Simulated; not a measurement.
System: Rb$_{2}$CrF$_{6}$, space group Fm-3m, 9 atoms in the cell, a structure borrowed from another compound.

```xyz
9
Lattice="0.0000 4.3039 4.3039 4.3039 0.0000 4.3039 4.3039 4.3039 0.0000" Properties=species:S:1:pos:R:3 pbc="T T T"
Cr    0.0000    0.0000    0.0000
F     1.8076    4.3039    4.3039
F     4.3039    1.8076    4.3039
F     6.8002    4.3039    4.3039
F     4.3039    6.8002    4.3039
F     4.3039    4.3039    1.8076
F     4.3039    4.3039    6.8002
Rb    2.1520    2.1520    2.1520
Rb    6.4559    6.4559    6.4559
```

DFT with PBE, PAW plane waves, Ueff = 6.85 eV on Cr d, spin-polarised, 5×5×5 k mesh, 420 eV cutoff.

What Bader charges does it give?

The Bader charges are Cr +2.25 e, Rb +0.92 e and F −0.68 e. Summed over the cell, Cr gives up most (2.3 e) and F takes most (4.1 e). Rb has the largest basins, 26.1 Å³ on average, and Cr the smallest, 6.2 Å³.

This magnetic state lies 37 meV an atom above the lowest one found. The structure was built from a prototype or by substitution, so it need not be a known phase. The atoms aren't at rest in this cell (largest force 1.0 eV/Å), so the relaxed material can differ.

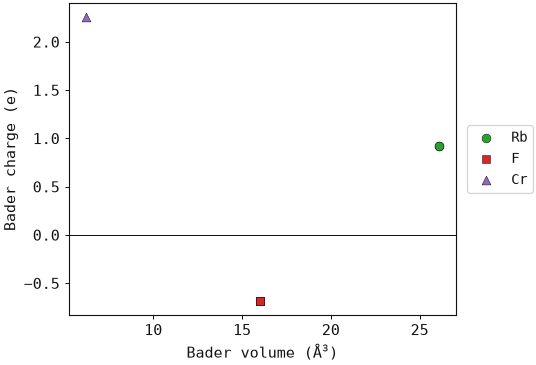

Bader charges of the atoms (positive: electrons lost), against the volumes of their basins.

The run behind this (9 atoms in its input) needed 2.1 min on 2 threads (processor not recorded). The program was a development build.
